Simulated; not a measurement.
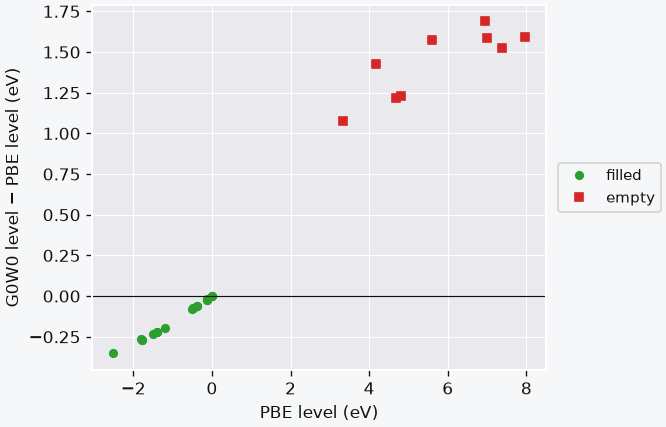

Change of each level from PBE to G0W0 against its PBE energy, both sets counted from their own valence top.

System: zincblende AlN, space group F-43m, 2 atoms in the primitive cell, relaxed with r2SCAN; cubic a = 4.370 Å. Starting point: PBE, built-in PAW set, no spin polarisation, no spin-orbit coupling, 6×6×6 k mesh, 420 eV cutoff, fixed occupations. Many-body step: G0W0 with empty bands 33, screening cutoff 80 eV and frequency treatment contour deformation.

**By how much does the gap open?**

Over the k points that were corrected, the smallest gap goes from 3.32 eV in PBE (Γ to X) to 4.40 eV in G0W0 (Γ to X), a change of +1.08 eV (+32 %).

**Is the correction a rigid shift of the empty levels?**

Counted from the valence top, the lowest empty level moves by +1.42 eV at Γ, +1.08 eV at X and +1.53 eV at L; over the 9 points that were corrected the shifts run from +1.08 to +1.69 eV: a spread of 0.61 eV on a mean of 1.44 eV, so one scissor shift doesn't describe this level. Only two empty levels a point were corrected, so a higher one could drop under them. The top filled level also moves against the valence top, by −0.27 eV at X.

**Is the valence band stretched or squeezed?**

Down to 2.5 eV under the top, the filled levels drop by about 0.15 eV more for each eV of depth, so the valence band is stretched by about 15 %.

| k point | PBE direct gap (eV) | G0W0 direct gap (eV) |
| --- | --- | --- |
| Γ | 4.17 | 5.60 |
| X | 5.09 | 6.43 |
| L | 7.85 | 9.45 |

The k mesh is thin for GW. The usual form of AlN is wurtzite. Bands, cutoffs and mesh are finite, so these values aren't at the basis limit.

Run time: the run behind this (2 atoms in its input) took 4.8 s of wall time on 2 threads (processor not recorded). The command was `dft run input.yaml --threads 2 --pin off --max-ram 3686MiB --backend cpu --events-out ev --progress --plain --runs-dir out`. The program was a development build.
